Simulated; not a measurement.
```cif
data_structure
_symmetry_space_group_name_H-M 'P 1'
_symmetry_Int_Tables_number 1
_cell_length_a 4.4174
_cell_length_b 4.4174
_cell_length_c 3.8088
_cell_angle_alpha 90.000
_cell_angle_beta 90.000
_cell_angle_gamma 120.000
_cell_volume 64.36
loop_
_atom_site_label
_atom_site_type_symbol
_atom_site_fract_x
_atom_site_fract_y
_atom_site_fract_z
_atom_site_occupancy
Eu1 Eu 0.00000 0.00000 0.00000 1
Ga1 Ga 0.33333 0.66667 0.50000 1
Ga2 Ga 0.66667 0.33333 0.50000 1
```

Space group P6/mmm; a generated structure, not necessarily the stable one; built by placing these elements on a known structure type; no Hubbard U on the f states and no spin–orbit coupling; spin-polarised.

Level of theory: DFT PBEsol, scalar-relativistic, plane waves, PAW.

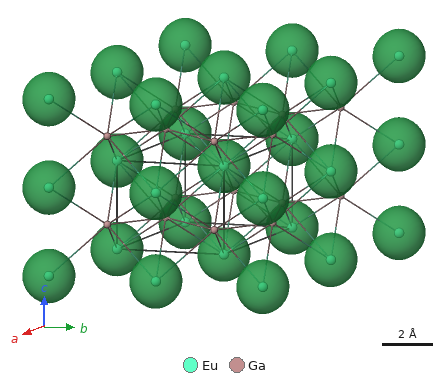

EuGa$_{2}$. Isosurfaces of the spin density at +0.08 (green) and −0.08 e/Å³ (red), seen at an oblique angle. Sticks mark near contacts.

Core electrons are frozen (PAW), and the valence fields are smoothed inside the atomic spheres.

Q: Where is the spin, and how is it ordered?

A: The spin density sits on Eu: +6.7 μB in one cell of 3 atoms: parallel moments, as they must be, since the calculation's own cell holds one magnetic site. The cell of the calculation (3 atoms) carries 7.1 μB of net spin moment. Only one sign reaches the isovalue.

Timing: the PBEsol cell relaxation behind this (3 atoms in its input) took 7 s on 8 threads of Arm Neoverse V2, with a peak memory of 0.58 GiB. The command was `dft run input.yaml --threads 8 --pin off --max-ram 14336MiB --backend cpu --events-out ev --progress --plain --runs-dir out`. The host was shared with other jobs. The program was a development build.
